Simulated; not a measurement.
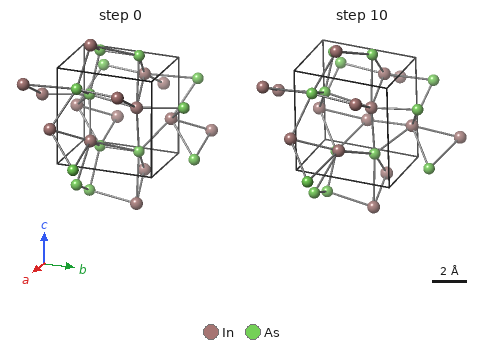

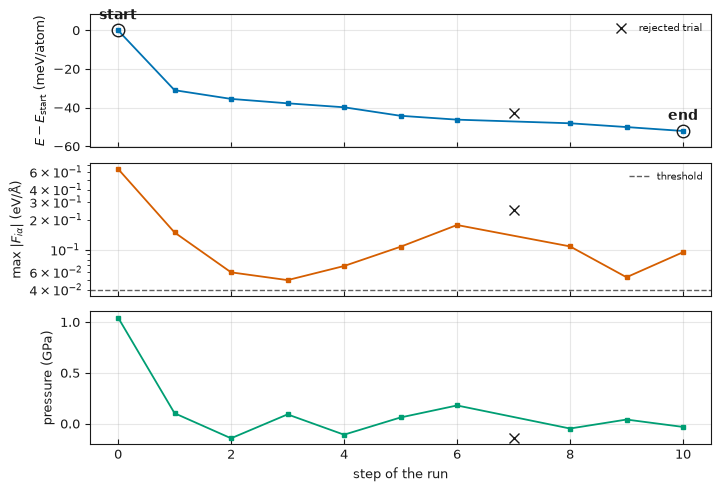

First and last geometry of a relaxation of an amorphous cell of composition InAs (coarse preliminary run), with the history of the run. A ball-and-stick model of the cell of the calculation, seen slightly off an axis.

Case: atoms packed at random at 1.08 times the crystal's volume, relaxed further on a centred mesh.

Level of theory: DFT PBE, scalar-relativistic, plane waves, PAW.

Input file:
```yaml
crystal:
  lattice:
    - [5.7635653248, -0.1443132006, -0.0347520097]
    - [-0.1468647546, 5.8555116594, -0.254224632]
    - [-0.0030270766, -0.2307561965, 5.9741326786]
  atoms:
    - { symbol: In, position: [0.5812125927, 0.721695776, 0.5820406927] }
    - { symbol: In, position: [0.8222084806, 0.3001135283, 0.2365438981] }
    - { symbol: In, position: [0.0469730419, 0.6509050008, 0.7914192667] }
    - { symbol: In, position: [0.1279035678, 0.9577033281, 0.3863611191] }
    - { symbol: As, position: [0.4432770005, 0.7068963862, 0.0892668084] }
    - { symbol: As, position: [0.5268528845, 0.2077013133, 0.6357255588] }
    - { symbol: As, position: [0.3697448355, 0.27344218, 0.066419734] }
    - { symbol: As, position: [0.9422902527, 0.1882994513, 0.7934437208] }
  symmetry: { detect: false }
basis:
  ecutwfc: 420
kpoints:
  mp_grid: { grid: [4, 4, 4] }
hamiltonian:
  xc: pbe
scf:
  occupations: { method: gaussian, width: 0.1 }
  lower_state_search: "off"
output:
  forces: true
  stress: true
  eigenvalues: true
relax:
  adjacent_minimum: "off"
  f_tol: 0.04
  max_steps: 25
  cell: { stress_tol: 0.3 }
```

Launched with:
```bash
dft run input.yaml --threads 2 --pin off --max-ram 5120MiB --backend cpu --events-out ev --progress --plain --runs-dir out
```

### Read the history and describe the run.

The run was cut off at its time limit before the relaxation converged, so the last structure is only a point on the way. Over 9 accepted moves (10 points after the start) the energy falls by 52.0 meV per atom. Largest force component: 0.64 eV/Å at the start, 0.095 eV/Å at the end. Pressure: 1.05 GPa at the start and −0.03 GPa at the end. The line search rejected the trial step at point 7 of the run, counted from 0. The largest move relative to the cell is that of In2, 0.80 Å along [1 2 0]. By element the largest moves are In 0.80 Å, As 0.32 Å. The drawn cell changes as follows: a 5.765 → 5.941 Å (+3.0 %), b 5.863 → 5.787 Å (−1.3 %), c 5.979 → 6.098 Å (+2.0 %), α 94.7° → 99.6°, β 90.3° → 97.3°, γ 92.9° → 93.4°; the volume changes by +1.6 %. Near-neighbour distances that change, for instance: In2–As6 3.009 → 4.015 Å, In2–In4 4.185 → 3.258 Å, In2–As5 3.475 → 3.047 Å, In2–As7 3.329 → 3.604 Å. Bond angles that change, for instance: In4–In2–As7 133.1° → 101.4°, In3–In1–As5 129.5° → 109.2°, As5–In1–As5 150.2° → 170.5°. The run took 7.7 min on 2 threads of Intel(R) Xeon(R) Processor @ 2.70GHz, with other jobs on the host, peak memory 0.72 GiB.

Limits of the set-up: the periodic images lie only 5.8 Å apart, so the values are limited by the cell's size.
